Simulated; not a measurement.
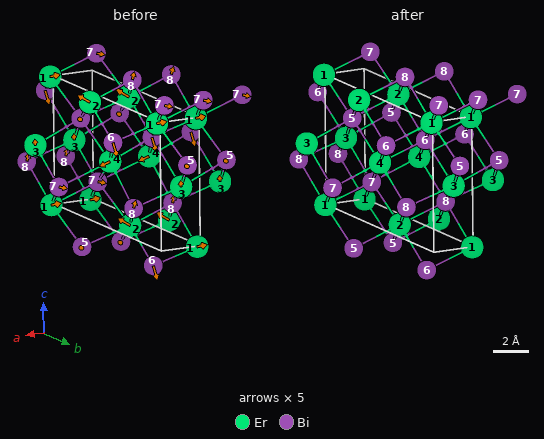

The structure of crystalline ErBi (a generated structure, set up in P1) (coarse preliminary run) before (left) and after (right) a relaxation, at one scale. The orange arrows give the displacements (the part carried along by the change of the cell is left out), magnified 5 times.

Style: ball-and-stick. Shown: the cell of the calculation, from a free direction.

Computed with an electronic-structure code, DFT PBE, scalar-relativistic, plane waves, PAW; 4f electrons in the core of a trivalent norm-conserving potential.

Input
```yaml
crystal:
  lattice:
    - [-0.0418321013, 3.1613587637, 3.1370763378]
    - [6.2119498504, 3.1291274871, -3.1885092637]
    - [-6.1614821415, 3.1623239807, -3.0543773522]
  atoms:
    - { symbol: Er, position: [0.005294995, -0.0261554999, 0.9827260807] }
    - { symbol: Er, position: [0.4942546921, 0.524119148, 1.0046375065] }
    - { symbol: Er, position: [0.5134896898, 0.014459727, 0.4851532871] }
    - { symbol: Er, position: [-0.0240211643, 0.5192805057, 0.5194918837] }
    - { symbol: Bi, position: [-0.0276870691, 0.2446596089, 0.7556141262] }
    - { symbol: Bi, position: [0.5060952202, 0.7418789143, 0.7712284337] }
    - { symbol: Bi, position: [0.5231227302, 0.2346739431, 0.24048283] }
    - { symbol: Bi, position: [0.0094509062, 0.7470836529, 0.2406658522] }
basis:
  ecutwfc: 770
kpoints:
  mp_grid: { grid: [6, 4, 4] }
hamiltonian:
  xc: pbe
  pseudopotentials:
    kind: paw
    paw: { Er: "pseudopotentials/pbe/nc/lanthanide_3plus/Er.nc.paw" }
scf:
  occupations: { method: gaussian, width: 0.2 }
  lower_state_search: "off"
output:
  forces: true
  stress: true
  eigenvalues: true
relax:
  adjacent_minimum: "off"
  f_tol: 0.025
  max_steps: 60
  cell: { stress_tol: 0.25 }
```

Launched with:
```bash
dft run input.yaml --threads 1 --pin off --max-ram 2560MiB --backend cpu --events-out ev --progress --plain --runs-dir out
```

Question: What changed between the two?

Answer: The run was cut off at its time limit before it had confirmed the relaxation, so the last structure need not be the relaxed one. The energy falls by 110 meV per atom in 1 geometry step. Largest force component: 2.2 eV/Å at the start, 0.35 eV/Å at the end. The pressure goes from 2.52 to −0.44 GPa. The atom that moves furthest relative to the cell is Er2 (0.20 Å roughly along −b). By element the largest moves are Er 0.20 Å, Bi 0.19 Å. Cell: a 4.454 → 4.473 Å (+0.4 %), b 7.652 → 7.724 Å (+0.9 %), c 7.569 → 7.666 Å (+1.3 %), α 108.8° → 109.2°, β 88.9° → 89.3°. Volume +2.4 %. Near-neighbour distances that change, for instance: Er2–Bi6 2.791 → 3.176 Å, Er2–Bi7 3.266 → 3.051 Å, Er3–Bi6 3.456 → 3.248 Å, Er3–Bi7 2.877 → 3.073 Å. Bond angles that change, for instance: Bi6–Er4–Bi8 97.1° → 89.8°, Er1–Bi6–Er4 172.9° → 179.8°, Er1–Bi5–Er2 99.1° → 92.5°. The space group stays P1 (No. 1).

The PBE cell relaxation behind this (8 atoms in its input) was stopped at its time limit after 9.3 min of wall time on one thread of Arm Neoverse V1, with a peak memory of 1.5 GiB. The host was shared, and the program was a development build.
